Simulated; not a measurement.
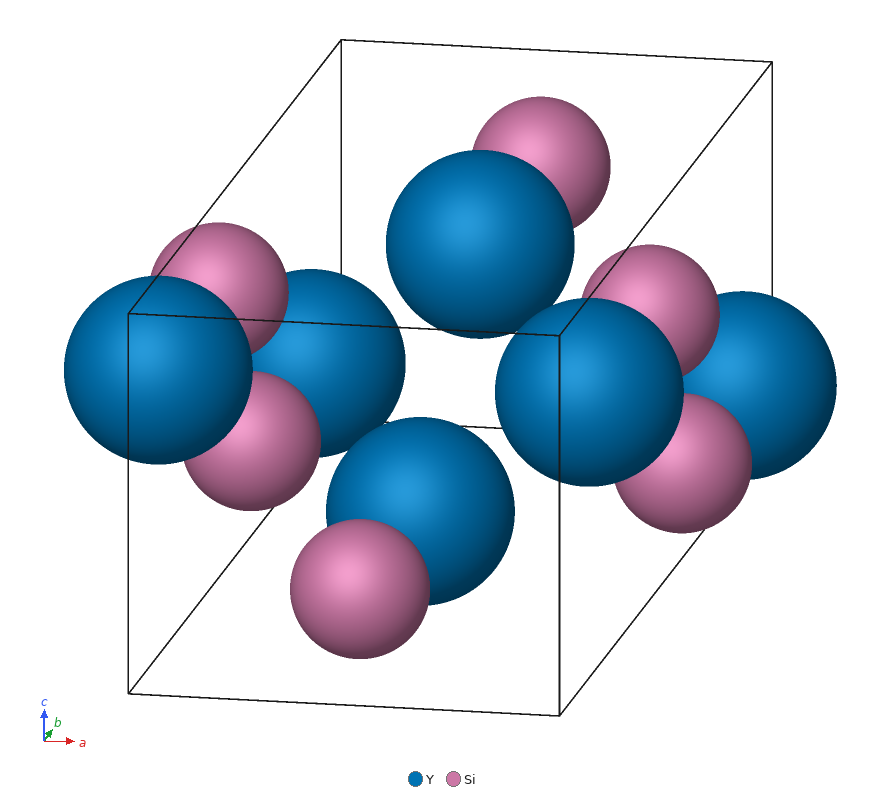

The figure gives a spheres-only picture of the atoms, viewed slightly off an axis. The outline marks the conventional unit cell.

YSi, space group Cmcm (No. 63), a = 4.282 Å, b = 10.572 Å, c = 3.833 Å, α = 90.00°, β = 90.00°, γ = 90.00°. Origin of the cell: a structure type filled with these elements by a generator (whether the compound takes this form wasn't checked). Earlier steps of the study may have refined or changed the cell and positions. It was the input of a calculation with the program.

This one geometry was computed with an electronic-structure code (DFT, plane waves, PAW) at four levels of theory: r2SCAN, PBE with spin-orbit coupling, PBEsol and LDA.

Which level gives the highest pressure at this volume, and what does that say about its equilibrium volume?

Highest: r2SCAN (0.1 GPa) and PBE with spin-orbit coupling (0.0 GPa), which points to the largest equilibrium volume. Lowest, with the smallest volume: LDA (-4.8 GPa). Levels within 0.5 GPa of each other can't be told apart.

How does the band gap change with the level of theory?

All levels give a metal.

Collect the results in a table.

| level | cutoff (eV) | k-mesh of the run's cell | gap (eV) | pressure (GPa) |
| --- | --- | --- | --- | --- |
| r2SCAN | 500 | 10×10×8 | metal | 0.1 |
| PBE with spin-orbit coupling | 420 | 10×10×8 | metal | 0.0 |
| PBEsol | 420 | 10×10×8 | metal | -2.7 |
| LDA | 420 | 10×10×8 | metal | -4.8 |

Gaps are taken on the k-mesh or band path of each run.

Wall-clock times with 4 atoms in the input: PBEsol single point, 7.4 s; LDA single point, 7.7 s; r2SCAN single point, 22 s; PBE single point with spin-orbit coupling, 59 s. They ran on 2 threads of Arm Neoverse V2. Launch command: `dft run input.yaml --threads 2 --pin off --max-ram 2662MiB --backend cpu --events-out ev --progress --plain --runs-dir out`. The times give a sense of scale, and aren't a controlled comparison. The hosts were shared with other jobs. The program was a development build.
